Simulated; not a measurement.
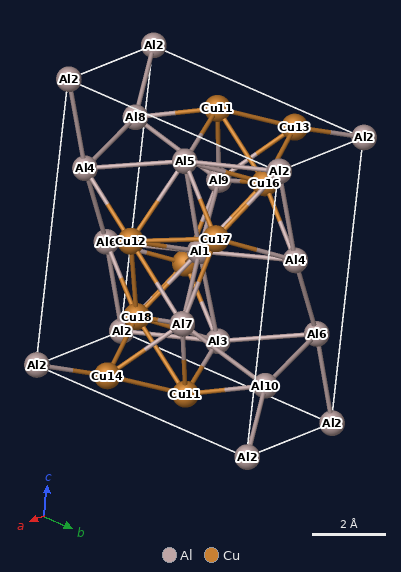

Starting structure of solid Al$_{5}$Cu$_{4}$ (a generated structure, set up in P1) (coarse preliminary run). A ball-and-stick model of the cell of the calculation (origin shifted), seen slightly off an axis.

Case: 2 of 10 Cu atoms taken out at random.

The calculation used DFT r2SCAN, scalar-relativistic, plane waves, PAW.

Input
```yaml
crystal:
  lattice:
    - [-2.0250487238, -5.9873545484, 0.0010668573]
    - [-2.031294569, 2.0825014266, 5.6230248693]
    - [-4.0739151544, 3.8911939447, -5.630335161]
  atoms:
    - { symbol: Al, position: [0.5021104925, 0.4944163168, 0.9982075031] }
    - { symbol: Al, position: [0.0015238333, 0.9983913561, 0.5000751957] }
    - { symbol: Al, position: [0.1873995999, 0.5066720932, 0.6505099651] }
    - { symbol: Al, position: [0.6851668367, 0.0003398116, 0.1514000519] }
    - { symbol: Al, position: [0.8070583836, 0.4938437661, 0.3498249988] }
    - { symbol: Al, position: [0.3032032902, 0.9942193096, 0.8469208748] }
    - { symbol: Al, position: [0.8131686467, 0.5674175229, 0.8048581994] }
    - { symbol: Al, position: [0.3155512023, 0.0670855766, 0.3078010132] }
    - { symbol: Al, position: [0.186554142, 0.4304063365, 0.1899551004] }
    - { symbol: Al, position: [0.6880247719, 0.9287289571, 0.690193215] }
    - { symbol: Cu, position: [0.4947848177, 0.5003059354, 0.499610925] }
    - { symbol: Cu, position: [0.7510499747, 0.2690715036, 0.9904418743] }
    - { symbol: Cu, position: [0.245409032, 0.7684462711, 0.4910415082] }
    - { symbol: Cu, position: [0.7535226496, 0.2316598561, 0.5079609196] }
    - { symbol: Cu, position: [0.0644630681, 0.2756717199, 0.8344594479] }
    - { symbol: Cu, position: [0.5592379521, 0.7762555234, 0.3357923547] }
    - { symbol: Cu, position: [0.9408626074, 0.7230084684, 0.1683343394] }
    - { symbol: Cu, position: [0.4380204252, 0.2187077668, 0.6737371849] }
  symmetry: { detect: false }
basis:
  ecutwfc: 500
kpoints:
  mp_grid: { grid: [2, 2, 2], shift: [0.5, 0.5, 0.5] }
hamiltonian:
  xc: r2scan
scf:
  occupations: { method: gaussian, width: 0.1 }
  lower_state_search: "off"
output:
  forces: true
  stress: true
  eigenvalues: true
relax:
  adjacent_minimum: "off"
  f_tol: 0.04
  max_steps: 50
  cell: { stress_tol: 0.3 }
```

Run as
```bash
dft run input.yaml --threads 4 --pin off --max-ram 9216MiB --backend cpu --events-out ev --progress --plain --runs-dir out
```

Question: Predict the outcome.

Answer: Al1 moves most relative to the cell: 0.46 Å roughly along [−2 3 −1]. By element the largest moves are Al 0.46 Å, Cu 0.19 Å. The drawn cell changes as follows: a 6.321 → 6.054 Å (−4.2 %), b 6.331 → 6.199 Å (−2.1 %), c 7.965 → 8.001 Å (+0.4 %), α 107.6° → 106.5°, γ 102.0° → 101.1°; the volume changes by −4.3 %. Some distances before and after: Al1–Al6 2.860 → 3.334 Å, Al6–Cu13 2.630 → 2.989 Å, Al1–Cu12 2.336 → 2.588 Å, Al1–Al5 2.888 → 3.117 Å. Bond angles that change, for instance: Al3–Al6–Al4 91.2° → 103.5°, Al2–Al6–Cu12 116.3° → 107.4°, Cu12–Al6–Cu15 104.8° → 96.0°. The space group stays P1 (No. 1). Over 5 accepted moves (6 points after the start) the energy falls by 0.837 eV per cell of the calculation. The largest force component goes from 1.2 to 0.025 eV/Å. The pressure goes from −2.34 to −0.05 GPa. At 1 point the geometry stayed and the basis and grid were re-selected for the new cell (energy shift of 1.7 meV per cell of the calculation at most each time).

The structure at the end:

```
CELL_PARAMETERS angstrom
-1.92782 -5.73910 0.04877
-2.07366 1.99865 5.48930
-4.21841 3.88975 -5.57544
ATOMIC_POSITIONS crystal
Al 0.47243 0.55472 0.98813
Al 0.00101 0.98842 0.50869
Al 0.17472 0.49936 0.64100
Al 0.72027 0.02490 0.16363
Al 0.80501 0.48471 0.33739
Al 0.30720 0.97052 0.87063
Al 0.84519 0.58322 0.82325
Al 0.30262 0.05306 0.29061
Al 0.18780 0.41407 0.17871
Al 0.68709 0.92800 0.70676
Cu 0.50073 0.49498 0.50238
Cu 0.74683 0.28205 0.98602
Cu 0.25345 0.75703 0.46996
Cu 0.74307 0.22797 0.51845
Cu 0.06621 0.26058 0.83009
Cu 0.56475 0.77453 0.32795
Cu 0.92635 0.72359 0.16729
Cu 0.43237 0.22293 0.68018
```

The end point in the same view:

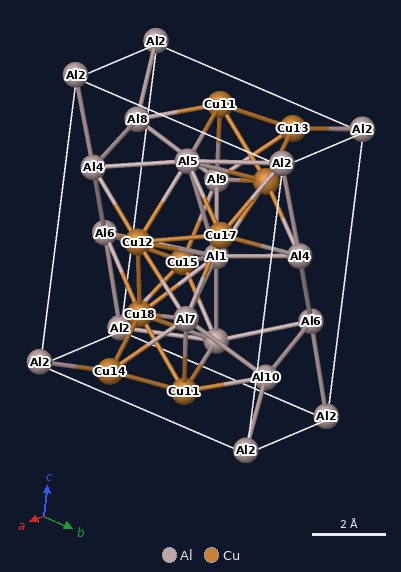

Limits of the set-up: the k-point mesh may be coarse for a cell with partly filled bands.

Cost: a run of the r2SCAN cell relaxation behind this (18 atoms in its input) needed 2.2 min on 4 threads of Intel Xeon Platinum 8488C (Sapphire Rapids), with a peak memory of 1.4 GiB. The host was shared, and the program was a development build.
